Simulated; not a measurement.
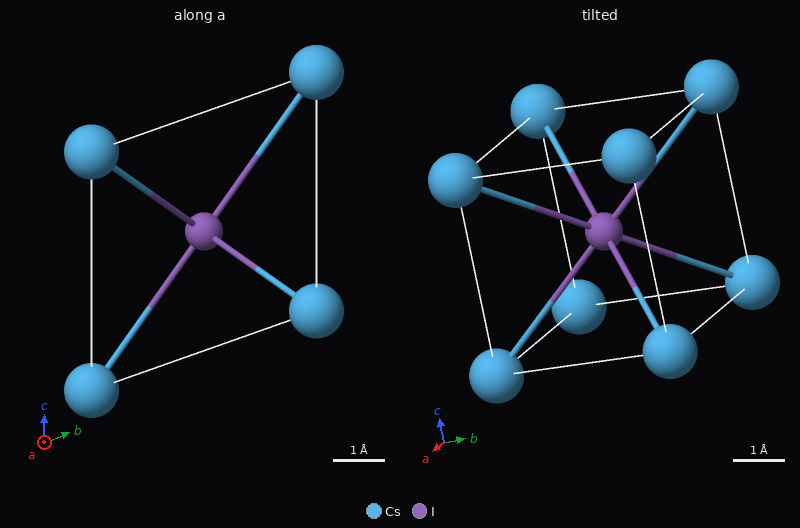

Shown here is a ball-and-stick view of the crystal, taken along the a axis and slightly off an axis. The simulation cell is outlined; an atom on or near a face, edge or corner is repeated at each equivalent position.

This input was run:
```yaml
crystal:
  lattice:
    - [0.0, 3.8932107961, 3.8932107961]
    - [3.8932107961, 0.0, 3.8932107961]
    - [3.8932107961, 3.8932107961, 0.0]
  atoms:
    - { symbol: Cs, position: [0.0, 0.0, 0.0] }
    - { symbol: I, position: [0.5, 0.5, 0.5] }
kpoints:
  mp_grid: { grid: [4, 4, 4] }
hamiltonian:
  xc: pbe0
scf:
  occupations: { method: fixed }
gw:
  n_empty_bands: 647
  ecut_chi: 180
  qp_bands: [v2, c2]
  qp_kpoints: band_edges
  screening: { model: contour_deformation }
```

Method used: G0W0 on PBE0, plane waves, PAW. It ran with a cutoff energy of 420 eV, a 4×4×4 grid in reciprocal space, no spin polarisation.

### What is the electronic character?

An insulator with a GW gap of 6.75 eV on the k-mesh; by the Kohn–Sham levels that the GW step starts from, with a gap of 5.59 eV, direct.

Origin of the cell: a structure type filled with these elements by a generator (whether the compound takes this form wasn't checked). Earlier steps of the study may have refined or changed the cell and positions. An electronic-structure calculation with the program was run on it.

Time and hardware: the run behind this (2 atoms in its input) took 83 s of wall time on one NVIDIA H100 GPU, with 2 threads of AMD EPYC 7R13 (Zen 3). The host was shared, so the time is rough. The program was a development build.
